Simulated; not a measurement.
**Band-structure calculation of AlRu**

The run: band-structure calculation of AlRu (4 atoms in the cell). Method and program: DFT PBE, scalar-relativistic, plane waves, PAW, no spin polarisation.

The structure was made by a generator, so it may or may not be a known phase. Figures and captions count atoms from 1; the log counts them from 0 in places.

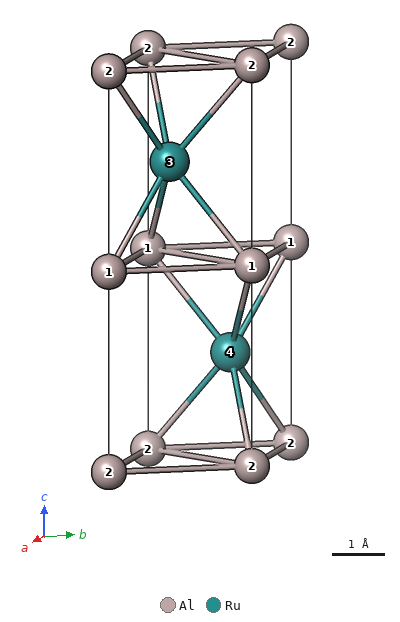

*The structure as given in the input (ball-and-stick view of the cell of the calculation, seen slightly off an axis; atoms are numbered from 1 in the order of the input). An atom can appear more than once, as a periodic image.*

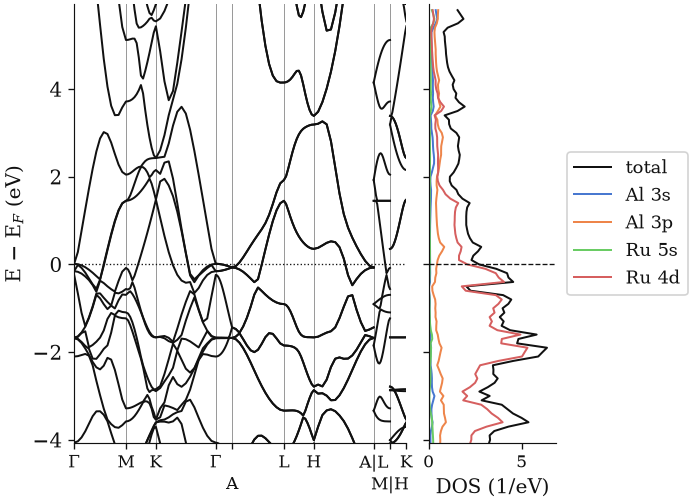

*Band structure along Γ–M–K–Γ–A–L–H–A|L–M|H–K and density of states (projected on Löwdin-orthogonalised atomic shells), with energies from the Fermi level.*

Bands cross the Fermi level: a metal at this level of theory.

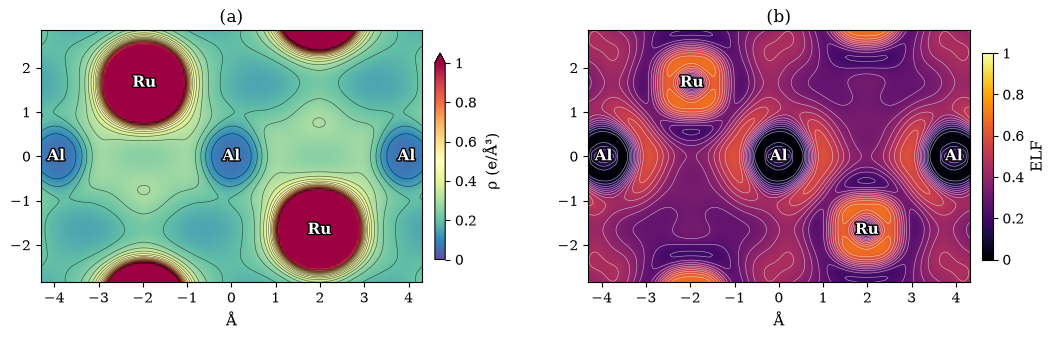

*(a) valence electron density; (b) ELF on the (110) plane of the conventional cell.*

Atoms in the plane: Al and Ru. Al–Ru (2.58 Å): the density is about 0.37 e/Å³ at the midpoint; the ELF is about 0.40 at the midpoint (no localised pair between them). Away from the nuclei the density in this plane falls to 0.15 e/Å³ at its lowest. The strong features right at Ru lie inside the PAW spheres (semicore, d or f shells) and say nothing about bonding. The fields are those of the smooth PAW valence density.

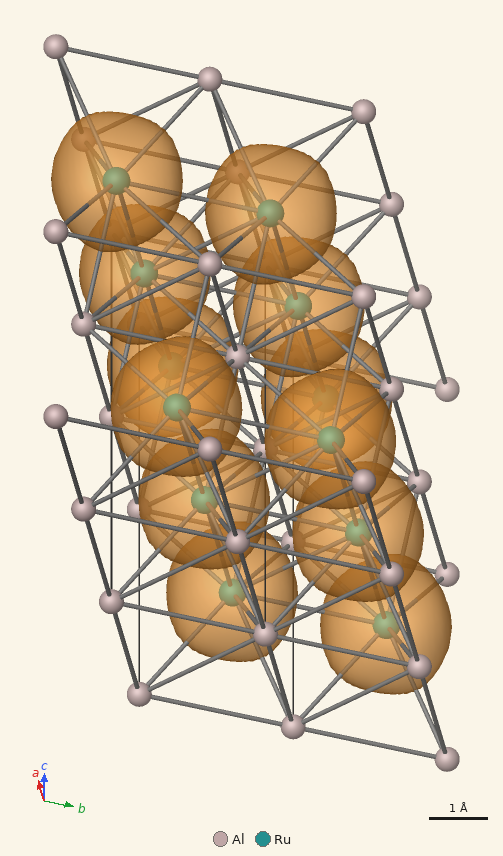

*Isosurface of the valence electron density at 0.4 e/Å³ (orange), seen at an oblique angle. Sticks mark near contacts. The outline is the cell set on symmetry axes.*

At this value the density breaks into separate islands; it holds about 75 % of the electrons treated as valence (semicore included). It is pinched off along the Al–Ru (2.58 Å), Al–Al (2.88 Å) and Ru–Ru (2.88 Å) contacts. On the grid the lowest density along these lines, outside the cores, is 0.28 e/Å³ (Al–Ru, 2.58 Å), 0.19 e/Å³ (Al–Al, 2.88 Å) and 0.3 e/Å³ (Ru–Ru, 2.88 Å).

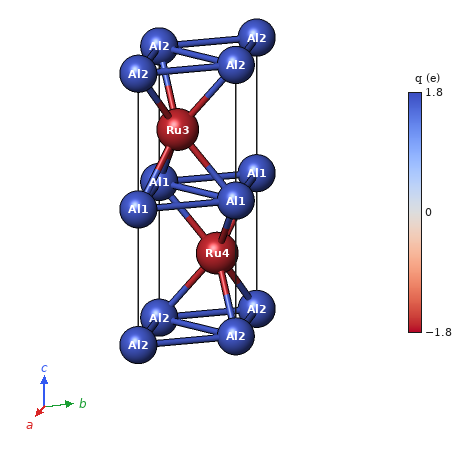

*Bader charges, as the colour of each atom (ball-and-stick view of the cell of the calculation, seen slightly off an axis; atoms are numbered from 1 in the order of the input).*

By element: Al +1.67 and Ru −1.67 e.

The input that produced these results follows, with the program's output.

**Input**
```yaml
crystal:
  lattice:
    - [2.8769616965, 0.0, 0.0]
    - [-1.4384808482, 2.4915219148, 0.0]
    - [0.0, 0.0, 7.9095073271]
  atoms:
    - { symbol: Al, position: [0.0, 0.0, 0.5] }
    - { symbol: Al, position: [0.0, 0.0, 0.0] }
    - { symbol: Ru, position: [0.6666666667, 0.3333333333, 0.75] }
    - { symbol: Ru, position: [0.3333333333, 0.6666666667, 0.25] }
basis:
  ecutwfc: 420
kpoints:
  mp_grid: { grid: [18, 18, 6] }
  band_path:
    path:
      - [[0.0, 0.0, 0.0], [0.5, 0.0, 0.0], [0.33333333, 0.33333333, 0.0], [0.0, 0.0, 0.0], [0.0, 0.0, 0.5], [0.5, 0.0, 0.5], [0.33333333, 0.33333333, 0.5], [0.0, 0.0, 0.5]]
      - [[0.5, 0.0, 0.5], [0.5, 0.0, 0.0]]
      - [[0.33333333, 0.33333333, 0.5], [0.33333333, 0.33333333, 0.0]]
    npoints: 14
hamiltonian:
  xc: pbe
scf:
  occupations: { method: gaussian, width: 0.1 }
  n_extra_bands: 10
output:
  forces: true
  stress: true
  eigenvalues: true
  populations: true
  dos: { projected: true, de: 0.02, nscf_kmesh: { grid: [22, 22, 8] } }
  bader: true
  write_density: true
  write_potential: true
  elf: true
  volumetric_format: npy
```

Launched with:
```bash
dft run input.yaml --threads 1 --pin off --max-ram 2560MiB --backend cpu --events-out ev --progress --plain --runs-dir out
```

**Log**
```
scf.n_extra_bands = 10 over 19 filled bands (N_el = 38.0): the run solves 29 bands
Engine: dft, x86_64-unknown-linux-gnu
Pseudopotentials: kind: paw
Pseudopotential: Al, paw, valence charge 3, recommended cutoff 420 eV (normal), Al.paw
Pseudopotential: Ru, paw, valence charge 16, recommended cutoff 420 eV (normal), Ru.paw
Functional definition: PBE
  parameter kappa = 0.804
  parameter beta = 0.06672455060314922
  exchange = pbe_x(kappa = kappa, mu = beta*pi^2/3)
  correlation = pbe_c(beta = beta)
Crystal: 4 atoms, lattice volume = 56.695 Å³
Basis set: ecut = 420 eV, 1119 PW (Γ), exchange–correlation on 40×40×108 points (8 copies of the dense FFT grid, shifted against one another)
Bands: 29, of which v1, the nominal top of the filled ones, is band 19 counted from 1 (18 counted from 0)
Symmetry: 24 space group operations
Space group: P63/mmc (ITA 194), of the structure as read, at distance tolerance 3.8e-5 Å
k-points: 148 of 1944
Non-local potential: Al, projectors of the file, l = 0: 2, l = 1: 2, l = 2: 1
Non-local potential: Ru, projectors of the file, l = 0: 3, l = 1: 2, l = 2: 2, l = 3: 1
PAW form: soft (Blöchl's): semilocal exchange-correlation on the pseudo side does not see the compensation charge
PAW one-centre angular grid: Al, 110 points (default); XC on 64 Gauss nodes
PAW one-centre angular grid: Ru, 590 points (default); XC on 64 Gauss nodes
Initial density: superposition of atomic densities (neutral atoms: chi_scale 0, normalization atom), corrected by the library's trained network
Initial wavefunctions: pseudopotential atomic-orbital guess
Functional: x = pbe(κ = 0.804, μ = 0.2195149727645171), c = pbe(β = 0.06672455060314922)
SCF iter   1: F=—  HF=-12833.860166 eV  |F-HF|=—  |Δ(HF+E_count)|=         —  Δρ=6.54e-3  dr2=2.01e-2  ethr=1.77e-3  ⟨swp⟩=5.1  Hψ=19199  notcnv=0  defer=58
preconditioner: auto → Kerker (q_TF=auto, 2.552 Å⁻¹)  [metal: Δε(μ)=0.010 eV  Ē_g=8.934 eV  σ=0.100 eV  W_gap=0.05  n_scr=12 (ndim 8)  ℏωp=23.1 eV  f_vac=0.000  D(μ)=2.64/eV (n_scr^D=24)]
SCF iter   2: F=—  HF=-12833.857798 eV  |F-HF|=—  |Δ(HF+E_count)|=   2.37e-3  Δρ=2.96e-3  dr2=3.75e-3  ethr=5.30e-5  ⟨swp⟩=1.3  Hψ=5544  notcnv=0  defer=106
SCF iter   3: F=—  HF=-12833.857532 eV  |F-HF|=—  |Δ(HF+E_count)|=   2.66e-4  Δρ=6.24e-4  dr2=1.34e-4  ethr=9.88e-6  ⟨swp⟩=2.5  Hψ=6052  notcnv=0  defer=106
SCF iter   4: F=—  HF=-12833.857536 eV  |F-HF|=—  |Δ(HF+E_count)|=   3.88e-6  Δρ=8.03e-5  dr2=3.36e-6  ethr=3.52e-7  ⟨swp⟩=2.4  Hψ=5834  notcnv=0  defer=106
SCF iter   5: F=—  HF=-12833.857413 eV  |F-HF|=—  |Δ(HF+E_count)|=   1.23e-4  Δρ=2.51e-5  dr2=3.07e-7  ethr=8.84e-9  ⟨swp⟩=2.5  Hψ=5741  notcnv=0  defer=106
SCF iter   6: F=-12833.857413 eV  HF=-12833.857413 eV  |F-HF|=1.72e-9  |Δ(HF+E_count)|=   7.19e-8  Δρ=3.64e-6  dr2=5.25e-9  ethr=2.63e-10  ⟨swp⟩=11.4  Hψ=27392  notcnv=0
SCF 1 converged in 6 iterations: F = -12833.857413 eV  dr2 = 5.25e-9
  greatest PAW one-centre occupation: 0.998 electrons in one spin orbital (limit 2), on the Ru atom at site 3 (counted from 0), in its partial waves of l = 0
NSCF: frozen V_eff on 129 k-points
NSCF: frozen V_eff on 260 k-points
SCF converged after 6 iterations
Free energy (F): -12833.857413 eV
Harris-Foulkes:  -12833.857413 eV  (|F-HF|=1.72e-9)
Internal energy: -12833.843183 eV  (E = F + TS)
E sigma→0 (E₀):  -12833.850298 eV
Entropy (-TS):   -0.014230 eV (-3.558 meV/atom)
Fermi energy:    15.388074 eV
--- Per-component energies (eV) ---
  E_band       = -274.947837
  E_kinetic    = 1082.077818
  E_local      = -3929.801104  (includes V_loc(G=0)·N_el)
  E_nonlocal   = 709.545352
  E_hartree    = 1427.844316
  E_xc         = -462.662010
  E_vxc        = -539.025734  (∫ρ·V_xc dr)
  E_paw        = -7858.150085  (= ΣΔE_a)
  E_vpaw       = -453.436215  (= ΣTr[D̂ρ^β])
  E_aug_tail   = -0.000355  (compensation charges beyond the density's cutoff)
  E_ewald      = -3802.697115
  E_smearing   = -0.014230  (= −TS)
  E_closure    = -0.000000  (closes the sum)
  Σ components = -12833.857413   (vs F -12833.857413, Δ=0.00e0)
--- Forces (eV/Å), atoms counted from 1 ---
  atom   1  Al    -0.00000000    -0.00000000     0.00000000
  atom   2  Al    -0.00000000    -0.00000000     0.00000000
  atom   3  Ru     0.00000000     0.00000000    -0.00000000
  atom   4  Ru     0.00000000    -0.00000000     0.00000000
  max |Σ_I F_I| component: 9.25e-18 eV/Å
--- Stress (GPa, compression-positive) ---
        0.003222       0.000000       0.000000
        0.000000       0.003222       0.000000
        0.000000       0.000000      -0.006256
  P = ⅓ Tr σ = 0.0001 GPa (0.001 kbar)
--- Band table (eV; the first three rows and the last of 148) ---
  k-point 0: bands = ["-56.7010", "-56.7007", "-26.5946", "-26.5946", "-26.5942", "-26.5942", "-26.5883", "-26.5783", "5.5260", "7.4358", "9.1978", "11.3226", "13.2872", "13.7073", "13.7073", "13.7168", "13.7168", "15.1504", "15.2341", "15.2341", "15.4022", "15.4022", "21.6394", "25.1572", "27.6147", "27.6147", "28.2049", "28.2049", "28.5522"]
  k-point 1: bands = ["-56.7010", "-56.7007", "-26.5945", "-26.5945", "-26.5942", "-26.5942", "-26.5876", "-26.5790", "5.6034", "7.1698", "9.5021", "11.2549", "13.3544", "13.7077", "13.7077", "13.7159", "13.7159", "14.9457", "15.2455", "15.2455", "15.3911", "15.3911", "21.8996", "24.8962", "27.5307", "27.5307", "28.2554", "28.2554", "28.4469"]
  k-point 2: bands = ["-56.7009", "-56.7008", "-26.5945", "-26.5945", "-26.5943", "-26.5943", "-26.5857", "-26.5808", "5.8319", "6.6711", "10.0905", "11.0377", "13.5692", "13.7090", "13.7090", "13.7138", "13.7138", "14.4647", "15.2765", "15.2765", "15.3605", "15.3605", "22.5608", "24.2404", "27.4857", "27.4857", "27.8637", "27.8637", "28.6767"]
  k-point 147: bands = ["-56.6446", "-56.6446", "-26.8881", "-26.8881", "-26.8816", "-26.8816", "-26.5120", "-26.5120", "11.3044", "11.3044", "11.3804", "11.3804", "12.5199", "12.5199", "12.6014", "12.6014", "13.7242", "13.7242", "15.7430", "15.7430", "18.5794", "18.5794", "18.7760", "18.7760", "22.1688", "22.1688", "23.5348", "23.5348", "23.8218"]
--- Löwdin populations: 4 sites ---
  site symbol       q [e]
     0     Al      2.9007
     1     Al      2.9007
     2     Ru     15.9989
     3     Ru     15.9989
  spilling = 0.005285 (of n_electrons = 38.000000)
--- Bader charges: 4 sites ---
  site symbol  charge [e]  shift [e]
     0     Al      1.6746     0.0008
     1     Al      1.6746     0.0008
     2     Ru     -1.6746     0.0008
     3     Ru     -1.6746     0.0008
  estimated error of the sums over rays = 6.3e-4 e
```

**File bader_charges.tsv**
```
# site	symbol	x_ang	y_ang	z_ang	partial_charge_e	electrons	volume_ang3	relative_density_drop	shared_charge_e	partial_wave_shift_e
# quadrature_error_electrons = 6.3e-4
0	Al	0.0000	0.0000	3.9548	1.67458	11.32542	6.90	-	1.67458	0.00082
1	Al	0.0000	0.0000	0.0000	1.67458	11.32542	6.90	-	1.67458	0.00082
2	Ru	1.4385	0.8305	5.9321	-1.67459	45.67459	21.44	-	-1.67459	0.00082
3	Ru	0.0000	1.6610	1.9774	-1.67457	45.67457	21.44	-	-1.67457	0.00082
```

**File populations.tsv**
```
# site	symbol	l	j	q
# orbitals = lowdin
# n_electrons = 38.000000
# spilling = 0.005285
0	Al	0_3S	-	0.860090
0	Al	1_3P	-	2.040610
1	Al	0_3S	-	0.860090
1	Al	1_3P	-	2.040610
2	Ru	0_4S	-	1.922593
2	Ru	0_5S	-	0.542687
2	Ru	1_4P	-	5.981119
2	Ru	2_4D	-	7.552492
3	Ru	0_4S	-	1.922593
3	Ru	0_5S	-	0.542687
3	Ru	1_4P	-	5.981119
3	Ru	2_4D	-	7.552492
```

**Key numbers**

| quantity | value |
| --- | --- |
| outcome | converged |
| space group (tolerance 0.01 Å) | P6₃/mmc (194) |
| electrons treated | 38 |
| free energy | −12833.8574 eV |
| Fermi energy | 15.388 eV |
| gap on the k-point mesh | none (metallic) |
| pressure | 0.00 GPa |
| largest force (length of the vector) | under 0.001 eV/Å |
| hardware | 1 thread of Intel Xeon @ 2.50GHz (Skylake/Cascade Lake), 189 GiB of memory available, shared host |
| wall time | 2.1 min |
| peak memory | 0.54 GiB |
